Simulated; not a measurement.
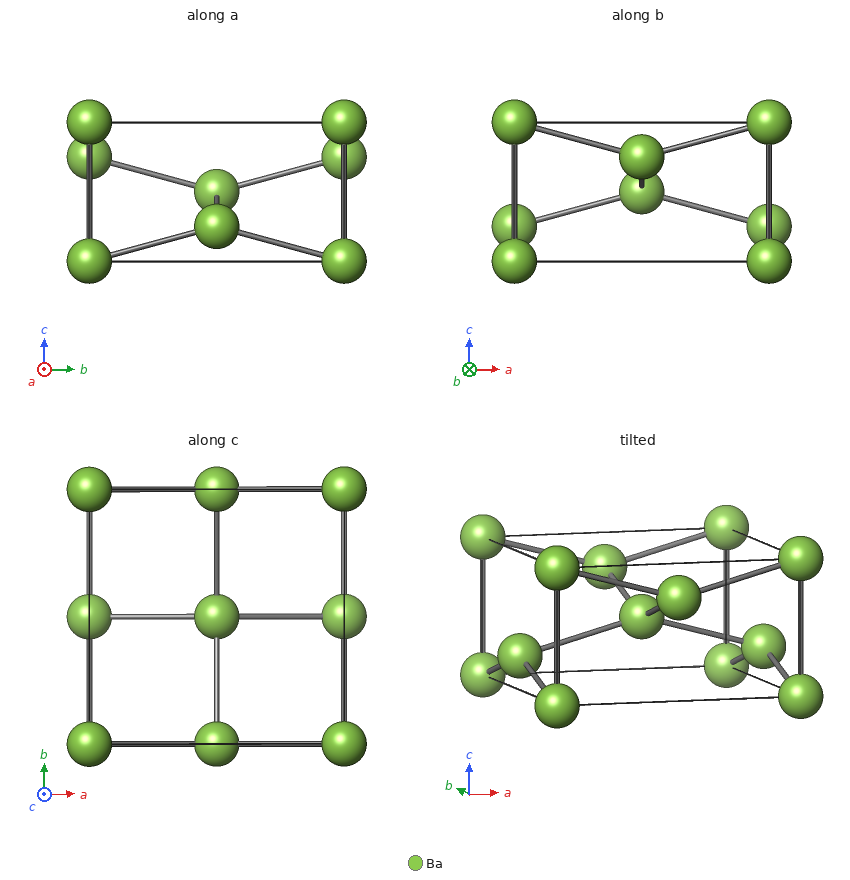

Ball-and-stick model, viewed along the a axis, along the b axis, along the c axis and slightly off an axis. The edges of the drawn cell (a repeat of the simulation cell) are marked.

Lattice parameters: a = 7.435 Å, b = 7.435 Å, c = 4.053 Å, α = 90.00°, β = 90.00°, γ = 89.92°. Put a along x and b in the xy plane.

Put the structure into a POSCAR file.

Answer.
```
Ba
1.0
     7.435    0.000    0.000
     0.010    7.435    0.000
     0.000    0.000    4.053
Ba
4
Direct
  0.0000 0.0000 0.0000
  0.0000 0.5000 0.2500
  0.5000 0.0000 0.7500
  0.5000 0.5000 0.5000
```

The cell started as a structure type filled with this element by a generator (whether the element takes this form wasn't checked). Earlier steps of the study may have refined or changed the cell and positions. It was the input of a calculation with the program.

The run behind this (2 atoms in its input) took 8 s (wall time) on 2 threads of AMD EPYC 7R43 (Zen 3). The host was shared with other jobs. The program was a development build.
